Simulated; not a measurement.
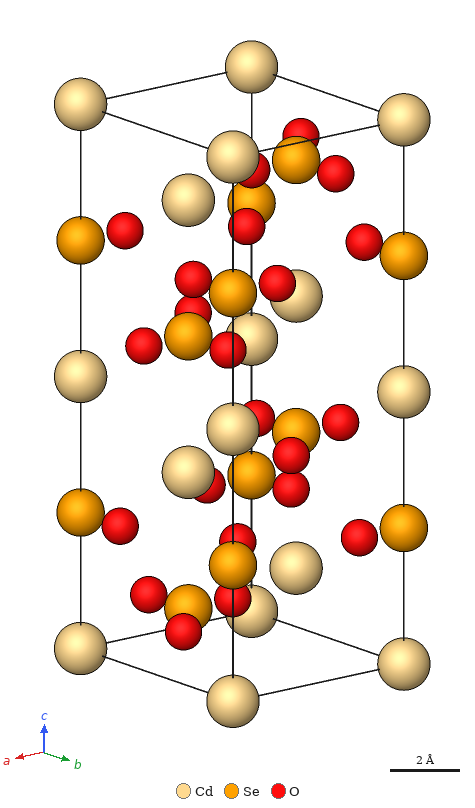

We look at a spheres-only model of the crystal from a general direction. The frame is the conventional unit cell; atoms at its boundary are shown with their periodic copies.

CdSeO3, space group R-3c (No. 167), a = 5.50 Å, b = 5.50 Å, c = 18.21 Å, α = 90.00°, β = 90.00°, γ = 120.00°.

Setup: DFT, PAW plane waves, r2SCAN, spin-orbit; a cutoff energy of 500 eV, k-points about 0.27 Å⁻¹ apart, Fermi-Dirac smearing of 0.1 eV, no moments seeded, so the run stays non-magnetic, spinor wavefunctions.

> What does the calculation say: metal or gapped?

No gap: in this calculation bands cross the Fermi level.

> How far is the cell from zero pressure?

The computed pressure is 54.9 GPa (compressed: it would expand). The stress isn't hydrostatic: its largest component is 79.6 GPa in size.

About the cell: it is a generated cell, made by putting these elements into a known structure type (the compound may or may not exist in this form), and it is unrelaxed. A calculation with the program used it as input.

At this level of theory the cell isn't at rest (compressed, at 55 GPa and forces up to 16.7 eV/Å), so its distances can differ from those at equilibrium, the more so the softer the solid.

Timing: the run behind this (10 atoms in its input) took 5 min (wall time) on 4 threads (processor not recorded). The program was a development build.
